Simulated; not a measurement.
# ZnSnN2: Wannier-function calculation

ZnSnN2 (R-3m, 4 atoms in the cell), computed with maximally localised Wannier functions of PBE bands, plane waves, PAW, no spin polarisation.

The structure was built on a prototype by a generator; it need not be a known phase. The geometry comes from this level: r2SCAN. It belongs to a series of runs on one base structure; here: metal d and anion p. Figures and captions count atoms from 1; the log counts them from 0 in places.

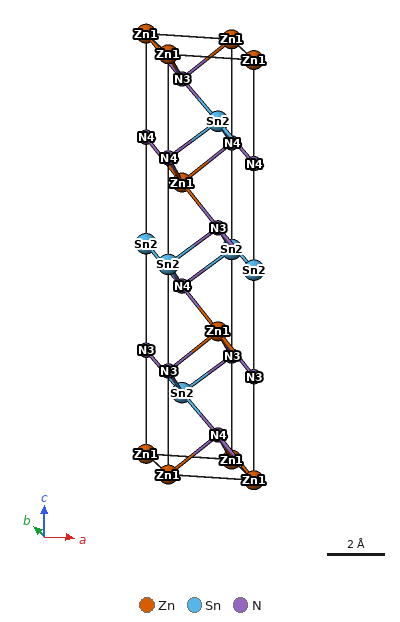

Fig. 1: The input geometry (ball-and-stick view of the cell 3 times as large as that of the calculation, set on its symmetry axes, seen slightly off an axis; atoms are numbered from 1 in the order of the input). An atom can appear more than once, as a periodic image. Near neighbours in the periodic cell (some may lie outside the picture): Zn has 6 N at 2.27 Å; Sn has 6 N at 2.21 Å; N has 3 Sn at 2.21 Å and 3 Zn at 2.27 Å.

The input:
```yaml
crystal:
  lattice:
    - [1.5836871722, 0.9143422152, 5.1498174729]
    - [-1.5836871722, 0.9143422152, 5.1498174729]
    - [0.0, -1.8286844304, 5.1498174729]
  atoms:
    - { symbol: Zn, position: [1.0, 0.0, 0.0] }
    - { symbol: Sn, position: [0.5, 0.5, 0.5] }
    - { symbol: "N", position: [0.2464698153, 0.2464698153, 0.2464698153] }
    - { symbol: "N", position: [0.7535301847, 0.7535301847, 0.7535301847] }
kpoints:
  mp_grid: { grid: [8, 8, 8] }
  band_path:
    path:
      - [[0.0, 0.0, 0.0], [0.5, 0.5, 0.5], [0.8123176937707, 0.1876823062293, 0.5]]
      - [[0.5, -0.1876823062293, 0.1876823062293], [0.5, -1.036272267785e-16, -1.809580362447e-16], [0.0, 0.0, 0.0], [0.3438411531146, -0.3438411531146, -5.061781491664e-19]]
      - [[0.6561588468854, 4.117785824092e-17, 0.3438411531146], [0.5, 1.753852014675e-16, 0.5], [0.0, 0.0, 0.0]]
    npoints: 10
hamiltonian:
  xc: pbe
scf:
  occupations: { method: fixed }
  n_extra_bands: 6
output:
  forces: false
  stress: false
  eigenvalues: true
  wannier:
    kmesh: [6, 6, 6]
    projections: [{ species: Zn, l: d, shell: 3 }, { species: "N", l: p, shell: 2 }]
    minimise: true
    write_hr: true
    conv_tol: 1.0e-08
    max_iter: 3000
  write_density: true
  write_potential: true
  elf: true
  volumetric_format: npy
```

File wannier.win:
```
! dft wannier90 interface
! projections by site (counted from 0) and shell: 0 3D, 2 2P, 3 2P
! states of the run's bands (counted from 1): 8-18
! their least projectability: 0.5414
num_bands = 11
num_wann  = 11
num_iter  = 2000
conv_tol = 1e-8
conv_window = 5
guiding_centres = true
write_hr = true

begin unit_cell_cart
Ang
       1.5836871722157382       0.9143422151909137             5.1498174729
      -1.5836871722157382       0.9143422151909137             5.1498174729
                      0.0      -1.8286844303818275             5.1498174729
end unit_cell_cart

begin atoms_frac
Zn                       1.0                      0.0                      0.0
Sn                       0.5                      0.5                      0.5
N               0.2464698153             0.2464698153             0.2464698153
N               0.7535301847             0.7535301847             0.7535301847
end atoms_frac

mp_grid = 6 6 6
```

Run on 4 threads of Arm Neoverse V1, 24 GiB of memory available, shared host.

Launch command:
```bash
dft run input.yaml --threads 4 --pin off --max-ram 3686MiB --backend cpu --events-out ev --progress --plain --runs-dir out
```

Log:
```
basis.fft_grid_basis auto: the FFT boxes are laid along the combinations [[1, -1, 0], [0, 1, 0], [0, -1, 1]] of the cell's own vectors, 3.167, 5.465 and 3.167 Å long. The dense box has 24×40×24 points. Along the cell's own vectors, as sized, it would have 40×40×40, 2.78 times as many. Of the 12 symmetry operations that the crystal satisfies within crystal.symmetry.tolerance (time reversal apart; of a slab, those that keep its plane) the dense box along the cell's own vectors carries 12, and the one as laid loses 8 of those. basis.fft_grid_basis: typed keeps the cell's own vectors: state it where this run's energies or levels are differenced outside the engine with another run's, or held beside a run that keeps those vectors. Those combinations have planes normal to reciprocal vector 3, as the cell's own vectors have. Each planar average written beside output.write_density, output.write_potential has a row for each plane of the box: 24. The volumetric files lie along those combinations, not along the cell's own vectors: a cube or XSF file states them, and fields.json those of NumPy files.
scf.n_extra_bands = 6 over 18 filled bands (N_el = 36.0): the run solves 24 bands
Engine: dft, aarch64-unknown-linux-gnu
Pseudopotentials: kind: paw
Pseudopotential: Zn, paw, valence charge 12, recommended cutoff 420 eV (normal), Zn.paw
Pseudopotential: Sn, paw, valence charge 14, recommended cutoff 420 eV (normal), Sn.paw
Pseudopotential: N, paw, valence charge 5, recommended cutoff 420 eV (normal), N.paw
Functional definition: PBE
  parameter kappa = 0.804
  parameter beta = 0.06672455060314922
  exchange = pbe_x(kappa = kappa, mu = beta*pi^2/3)
  correlation = pbe_c(beta = beta)
Crystal: 4 atoms, lattice volume = 44.743 Å³
Basis set: ecut = 420 eV, 857 PW (Γ), FFT grids on a1−a2, a2, −a2+a3
Bands: 24, of which v1, the nominal top of the filled ones, is band 18 counted from 1 (17 counted from 0)
Symmetry: 12 space group operations
Space group: R-3m (ITA 166), of the structure as read, at distance tolerance 3.6e-5 Å
k-points: 65 of 512
Non-local potential: Zn, projectors of the file, l = 0: 2, l = 1: 2, l = 2: 3, l = 3: 1
Non-local potential: Sn, projectors of the file, l = 0: 2, l = 1: 2, l = 2: 2, l = 3: 2
Non-local potential: N, projectors of the file, l = 0: 2, l = 1: 2, l = 2: 1
PAW form: soft (Blöchl's): semilocal exchange-correlation on the pseudo side does not see the compensation charge
PAW one-centre angular grid: Zn, 590 points (default); XC on 64 Gauss nodes
PAW one-centre angular grid: Sn, 590 points (default); XC on 64 Gauss nodes
PAW one-centre angular grid: N, 110 points (default); XC on 64 Gauss nodes
Initial density: superposition of atomic densities (neutral atoms: chi_scale 0, normalization atom), corrected by the library's trained network
Initial wavefunctions: pseudopotential atomic-orbital guess
Functional: x = pbe(κ = 0.804, μ = 0.2195149727645171), c = pbe(β = 0.06672455060314922)
SCF iter   1: F=—  HF=-10109.860073 eV  |F-HF|=—  |Δ(HF+E_count)|=         —  Δρ=1.88e-3  dr2=8.18e-4  ethr=1.77e-3  ⟨swp⟩=5.0  Hψ=6372  notcnv=0  defer=258
preconditioner: auto → none  [insulator: Δε(μ)=0.768 eV  Ē_g=17.018 eV  n_scr=16 (ndim 8)  ℏωp=33.3 eV  f_vac=0.000  ε∞_Penn≈4.8]
SCF iter   2: F=—  HF=-10109.859781 eV  |F-HF|=—  |Δ(HF+E_count)|=   2.92e-4  Δρ=8.31e-4  dr2=1.88e-4  ethr=2.27e-6  ⟨swp⟩=2.0  Hψ=3380  notcnv=0  defer=260
SCF iter   3: F=—  HF=-10109.859801 eV  |F-HF|=—  |Δ(HF+E_count)|=   2.01e-5  Δρ=3.72e-4  dr2=2.83e-5  ethr=5.22e-7  ⟨swp⟩=2.0  Hψ=2480  notcnv=0  defer=249
SCF iter   4: F=—  HF=-10109.859833 eV  |F-HF|=—  |Δ(HF+E_count)|=   3.13e-5  Δρ=2.77e-4  dr2=1.77e-5  ethr=7.87e-8  ⟨swp⟩=2.0  Hψ=2617  notcnv=0  defer=121
SCF iter   5: F=—  HF=-10109.859831 eV  |F-HF|=—  |Δ(HF+E_count)|=   1.42e-6  Δρ=8.00e-5  dr2=1.57e-6  ethr=4.91e-8  ⟨swp⟩=2.0  Hψ=2115  notcnv=0  defer=118
SCF iter   6: F=—  HF=-10109.859831 eV  |F-HF|=—  |Δ(HF+E_count)|=   5.41e-7  Δρ=3.74e-5  dr2=3.73e-7  ethr=4.37e-9  ⟨swp⟩=2.8  Hψ=2485  notcnv=0  defer=118
SCF iter   7: F=-10109.859830 eV  HF=-10109.859830 eV  |F-HF|=5.77e-8  |Δ(HF+E_count)|=   1.11e-7  Δρ=7.98e-6  dr2=5.85e-8  ethr=2.78e-10  ⟨swp⟩=8.3  Hψ=6781  notcnv=0
SCF 1 converged in 7 iterations: F = -10109.859830 eV  dr2 = 5.85e-8
  greatest PAW one-centre occupation: 0.995 electrons in one spin orbital (limit 2), on the Sn atom at site 1 (counted from 0), in its partial waves of l = 2
NSCF: frozen V_eff on 73 k-points
NSCF: frozen V_eff on 35 k-points
the Wannier pass solved 35 of the 216 points of its mesh, and has the states at the others by symmetry: states obtained by the crystal's operations at points that were solved too leave a residual of 2.96e-13 eV (read by the count's bands and the next), within 8.33e-6 eV
SCF converged after 7 iterations
Free energy (F): -10109.859830 eV
Harris-Foulkes:  -10109.859830 eV  (|F-HF|=5.77e-8)
Internal energy: -10109.859830 eV  (E = F + TS)
E sigma→0 (E₀):  -10109.859830 eV
Fermi energy:    12.922866 eV
--- Per-component energies (eV) ---
  E_band       = 102.638481
  E_kinetic    = 581.160666
  E_local      = -2315.738267  (includes V_loc(G=0)·N_el)
  E_nonlocal   = 680.893155
  E_hartree    = 1133.358868
  E_xc         = -637.864776
  E_vxc        = -299.147356  (∫ρ·V_xc dr)
  E_paw        = -6231.674211  (= ΣΔE_a)
  E_vpaw       = -811.241219  (= ΣTr[D̂ρ^β])
  E_aug_tail   = -0.000149  (compensation charges beyond the density's cutoff)
  E_ewald      = -3319.995117
  E_smearing   = -0.000000  (= −TS)
  E_closure    = -0.000000  (closes the sum)
  Σ components = -10109.859830   (vs F -10109.859830, Δ=0.00e0)
--- Band table (eV; the first three rows and the last of 65) ---
  k-point 0: bands = ["-8.1152", "-8.1152", "-8.1113", "-7.9203", "-7.9203", "-3.7158", "-0.9242", "5.2169", "6.9595", "6.9595", "7.2657", "7.2657", "7.5287", "11.9423", "11.9423", "12.1259", "12.7578", "12.7578", "13.6821", "16.4100", "21.1187", "21.2735", "21.2735", "26.3322"]
  k-point 1: bands = ["-8.1524", "-8.0773", "-8.0757", "-7.9607", "-7.9266", "-3.4741", "-0.7368", "5.4507", "6.9079", "6.9873", "7.2274", "7.2522", "7.5567", "10.5854", "11.3753", "11.7957", "12.2616", "12.5176", "15.1431", "17.4227", "19.3650", "21.7949", "22.2254", "24.0163"]
  k-point 2: bands = ["-8.2597", "-8.0484", "-7.9921", "-7.9844", "-7.9284", "-2.7675", "-0.2943", "5.8733", "6.8716", "6.9829", "7.0910", "7.2954", "7.7500", "8.7933", "9.4998", "11.3919", "12.0830", "12.1289", "16.8759", "17.3127", "19.7598", "21.6106", "22.4492", "22.6653"]
  k-point 64: bands = ["-8.1150", "-8.1150", "-8.1097", "-7.9199", "-7.9199", "-3.2733", "-1.8116", "6.7032", "6.9419", "6.9419", "7.2610", "7.2610", "8.0057", "9.0541", "12.3019", "12.3019", "12.3483", "12.3483", "16.1170", "16.7534", "20.6965", "22.4220", "22.4220", "22.6441"]
Wannier search: line search 1 of at most 3000: gauge-dependent spread (as the search counts it) 0.4142636 Å², largest recent change 4.0e-2 Å² and fall left 2.8e-5 Å² against conv_tol 1.0e-8 Å², 0 stops escaped
WARN: [file] 492 periodic images of 476 elements of H(R) lie 4.88e-4 to 1.95e-3 Å beyond their element's nearest image, near the 9.77e-4 Å window within which an element is shared among its images; whether they share it moves the interpolated H(k) by 5.0e-3 eV (Frobenius norm, root mean square over the Brillouin zone); at the model's own mesh points H(k) does not change
```

File rho_z.tsv:
```
# z_ang	rho[e/angstrom^3]
# format = dft-planar-average/11
# lattice	1.583687172	0.914342215	5.149817473
# lattice	-1.583687172	0.914342215	5.149817473
# lattice	0.000000000	-1.828684430	5.149817473
# sites	4
# site	30	1.583687172	0.914342215	5.149817473
# site	50	0.000000000	0.000000000	7.724726209
# site	7	0.000000000	0.000000000	3.807823684
# site	7	0.000000000	0.000000000	11.641628735
0.000000	1.217623e0
0.227703	1.124278e0
0.455405	9.170306e-1
0.683108	7.268338e-1
0.910810	6.179996e-1
1.138513	5.814852e-1
1.366215	5.914913e-1
1.593918	6.341102e-1
1.821620	7.042093e-1
2.049323	7.947766e-1
2.277025	8.903850e-1
2.504728	9.661298e-1
2.732431	9.953725e-1
2.960133	9.661298e-1
3.187836	8.903850e-1
3.415538	7.947766e-1
3.643241	7.042093e-1
3.870943	6.341102e-1
4.098646	5.914913e-1
4.326348	5.814852e-1
4.554051	6.179996e-1
4.781753	7.268338e-1
5.009456	9.170306e-1
5.237159	1.124278e0
```

File v_z.tsv:
```
# z_ang	v_es[eV]	v_tot[eV]
# format = dft-planar-average/11
# xc	pbe
# density_cutoff_ev	1680
# datasets	Zn=:simpson_from_first_knot:soft	Sn=:simpson_from_first_knot:soft	N=:simpson_from_first_knot:soft
# lattice	1.583687172	0.914342215	5.149817473
# lattice	-1.583687172	0.914342215	5.149817473
# lattice	0.000000000	-1.828684430	5.149817473
# sites	4
# site	30	1.583687172	0.914342215	5.149817473
# site	50	0.000000000	0.000000000	7.724726209
# site	7	0.000000000	0.000000000	3.807823684
# site	7	0.000000000	0.000000000	11.641628735
0.000000	7.690531e0	-4.568427e0
0.227703	7.430632e0	-4.809559e0
0.455405	6.795045e0	-5.380839e0
0.683108	6.000072e0	-6.052854e0
0.910810	5.234102e0	-6.663690e0
1.138513	4.786987e0	-7.001099e0
1.366215	4.934183e0	-6.869131e0
1.593918	5.775500e0	-6.201833e0
1.821620	7.162925e0	-5.100071e0
2.049323	8.778705e0	-3.792989e0
2.277025	1.032642e1	-2.512808e0
2.504728	1.154601e1	-1.471348e0
2.732431	1.203248e1	-1.045308e0
2.960133	1.154601e1	-1.471348e0
3.187836	1.032642e1	-2.512808e0
3.415538	8.778705e0	-3.792989e0
3.643241	7.162925e0	-5.100071e0
3.870943	5.775500e0	-6.201833e0
4.098646	4.934183e0	-6.869131e0
4.326348	4.786987e0	-7.001099e0
4.554051	5.234102e0	-6.663690e0
4.781753	6.000072e0	-6.052854e0
5.009456	6.795045e0	-5.380839e0
5.237159	7.430632e0	-4.809559e0
```

File wannier.spreads.toml:
```
omega_i_ang2 = 12.30874389167861
omega_d_ang2 = 0.00816974102249164
omega_od_ang2 = 0.405710786805841
omega_total_ang2 = 12.722624419506943
least_projectability = 0.5413728281302504
b_vectors_match_mmn = true
n_iter = 75
converged = true
rejected_fitted_steps = 0

[[wannier]]
r = [1.5836736899422381, 0.9143368598004874, 5.149845632812193]
spread = 0.33270184011105997

[[wannier]]
r = [1.5836769517184341, 0.9143503491886408, 5.1497926562030525]
spread = 0.3327535405360038

[[wannier]]
r = [1.5836894707274303, 0.9143381193220053, 5.1498118241382045]
spread = 0.33279464502087563

[[wannier]]
r = [1.5837319399985363, 0.9143491996798796, 5.1498124380078485]
spread = 0.41732880543174744

[[wannier]]
r = [1.5837371546446197, 0.9143461407276708, 5.149824804510858]
spread = 0.4180497091257571

[[wannier]]
r = [0.036749907096868754, 0.03835504019022673, 3.690508223768088]
spread = 1.802538220681793

[[wannier]]
r = [0.031484031191936816, -0.043437100594132375, 11.758901640811832]
spread = 1.8026429199146605

[[wannier]]
r = [-0.034725149420889535, 0.04249742560766712, 11.758800917779736]
spread = 1.8029107627360474

[[wannier]]
r = [-0.040045840230507064, -0.03825131130138997, 3.690691340404931]
spread = 1.8030152059686593

[[wannier]]
r = [0.0016613754913618823, 0.0005122380500424293, 11.641638992176805]
spread = 1.8389438344401299

[[wannier]]
r = [0.0016602944609788654, -0.00009649382939231275, 3.8078163654470494]
spread = 1.8389449355423046

[[curvature_check]]
after_line_search = 15
omega_tilde_before_ang2 = 0.41395495694679507
krylov_steps = 37
lowest_ritz_value_ang2 = -0.00020964937306114105
residual_ang2 = 4.648906622246123e-19
settled = true
first_negative_step = 4
curvature_along_ang2 = -0.0002096496709626683
angle_rad = 0.7998208531534692
omega_tilde_after_ang2 = 0.41390820609498424
outcome = "escaped"

[[curvature_check]]
after_line_search = 24
omega_tilde_before_ang2 = 0.41389589906880797
krylov_steps = 40
lowest_ritz_value_ang2 = -0.00016225087510841438
residual_ang2 = 4.975792548529305e-14
settled = true
first_negative_step = 7
curvature_along_ang2 = -4.4897528632100246e-5
angle_rad = 0.08571992728114533
omega_tilde_after_ang2 = 0.4138955643392136
outcome = "escaped"

[[curvature_check]]
after_line_search = 62
omega_tilde_before_ang2 = 0.4138807924868512
krylov_steps = 39
lowest_ritz_value_ang2 = -9.823111922891857e-6
residual_ang2 = 3.850645354133428e-14
settled = true
first_negative_step = 15
curvature_along_ang2 = -9.823111922891867e-6
angle_rad = 0.04593061346222995
omega_tilde_after_ang2 = 0.4138806525730942
outcome = "escaped"

[[curvature_check]]
after_line_search = 75
omega_tilde_before_ang2 = 0.4138805278283326
krylov_steps = 38
lowest_ritz_value_ang2 = 1.559928989764564e-5
residual_ang2 = 1.8917070903154796e-13
settled = true
outcome = "no-negative-curvature"
```

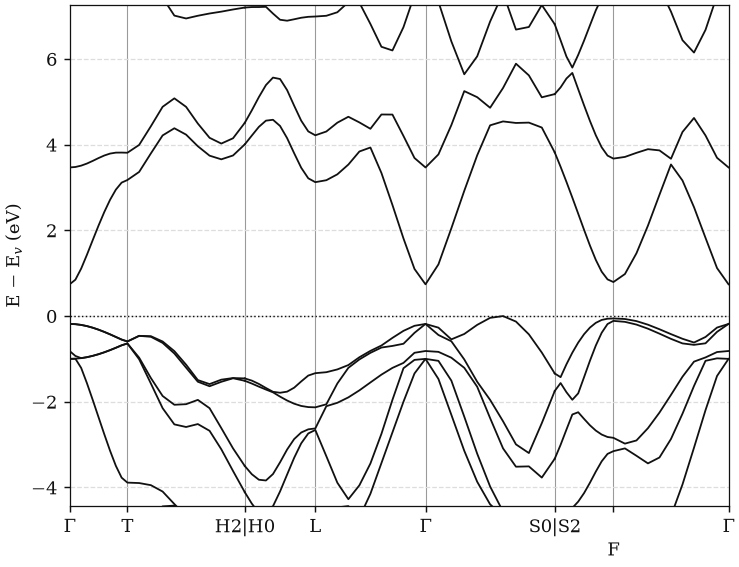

Fig. 2: Band structure along Γ–T–H2|H0–L–Γ–S0|S2–F–Γ, with energies from the valence-band top. There is a gap of 0.74 eV on this path, indirect, from between Γ and S0 to Γ.

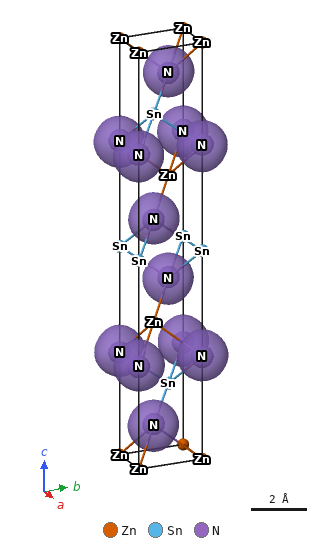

Fig. 3: Isosurface of the electron localisation function at 0.65 (purple), seen slightly off an axis. Core shells and regions of very low density are left out. Sticks mark near contacts. The outline is the cell set on symmetry axes. Values along some short contacts: Sn–N (2.21 Å): the ELF is about 0.30 at the midpoint. Zn–N (2.27 Å): the ELF peaks at about 0.80 in the valence shell of N, 0.7 Å from its nucleus, and drops to about 0.15 between the two atoms (a largely ionic contact). The plotted fields are those of the smooth pseudo-waves, so they aren't physical inside the PAW spheres.

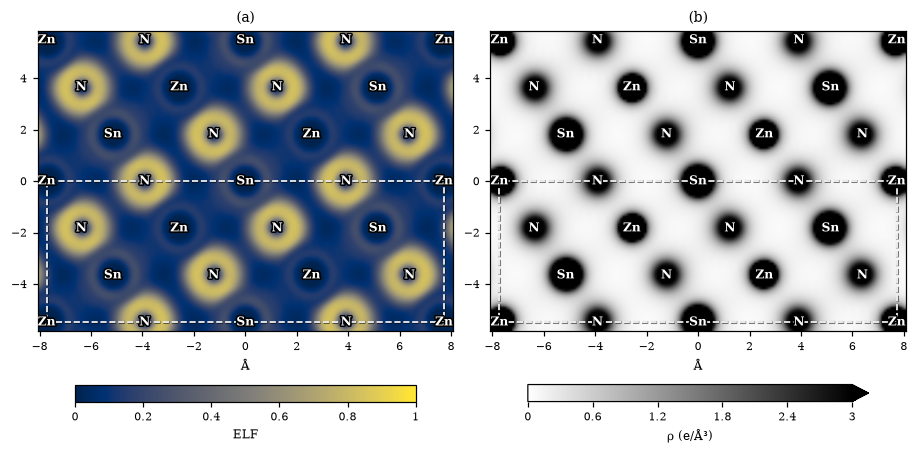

Fig. 4: (a) electron localisation function; (b) valence electron density on the (110) plane of the conventional cell. The section cuts through Zn, Sn and N sites. Sn–N (2.21 Å): ρ is about 0.56 e/Å³ halfway; the ELF is about 0.30 at the midpoint. Zn–N (2.27 Å): ρ at the midpoint is about 0.35 e/Å³; the ELF peaks at about 0.80 in the valence shell of N, 0.7 Å from its nucleus, and drops to about 0.15 between the two atoms, which marks a largely ionic contact. Away from the nuclei the density in this plane falls to 0.06 e/Å³ at its lowest.

Summary:

- outcome: converged
- space group (tolerance 0.01 Å): R-3m (166)
- electrons treated: 36
- free energy: −10109.8598 eV
- total spread of the Wannier functions: 12.723 Å²
- Fermi energy: 12.923 eV
- gap on the k-point mesh: 0.76 eV
- wall time: 3.2 s (CPU time 11 s)
- peak memory: 0.38 GiB
